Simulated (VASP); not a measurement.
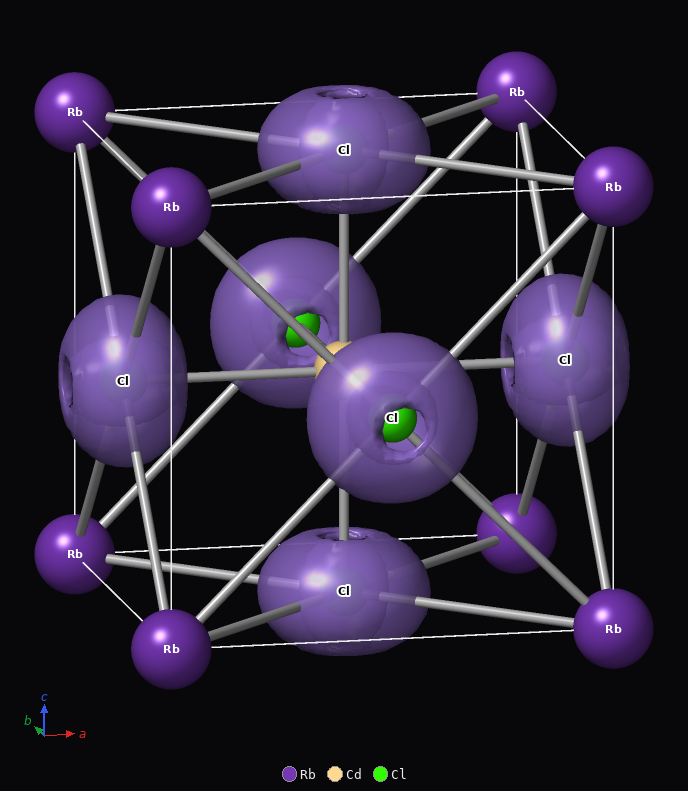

RbCdCl3. Isosurface of the electron localisation function at 0.85 (purple), seen slightly off an axis. Core shells and regions of very low density are left out. Sticks mark near contacts.

Space group Pm-3m; a generated structure, not necessarily the stable one; computed pressure about −3 GPa in this cell.

Level of theory: Kohn-Sham DFT of a periodic cell, PBE, VASP PAW PBE potentials, recommended (VASP 6.6.1).

Core electrons are frozen (PAW), and the valence fields are smoothed inside the atomic spheres.

```
CELL_PARAMETERS angstrom
5.52000 0.00000 0.00000
0.00000 5.52000 0.00000
0.00000 0.00000 5.52000
ATOMIC_POSITIONS crystal
Rb 0.00000 0.00000 0.00000
Cd 0.50000 0.50000 0.50000
Cl 0.50000 0.50000 0.00000
Cl 0.50000 0.00000 0.50000
Cl 0.00000 0.50000 0.50000
```

> What do the ELF domains correspond to?

The ELF exceeds this value in three regions wrapped around Cl (the valence shell of each), counted in one cell of 5 atoms. Regions shared between cells count once. Profiles from the grid: Cd–Cl (2.76 Å): the ELF peaks at about 0.85 in the valence shell of Cl, 0.7 Å from its nucleus, and drops to about 0.10 between the two atoms (no localised pair shows between them). Rb–Cl (3.90 Å): the ELF is about 0 at the midpoint (a closed-shell, largely ionic contact).

Run time: the PBE single point behind this (5 atoms in its input) took 31 s of wall time on one MPI rank of Intel Xeon 6975P-C (Granite Rapids). Command: `mpirun -np 1 vasp_std > vasp.out`. The host was shared with other jobs.
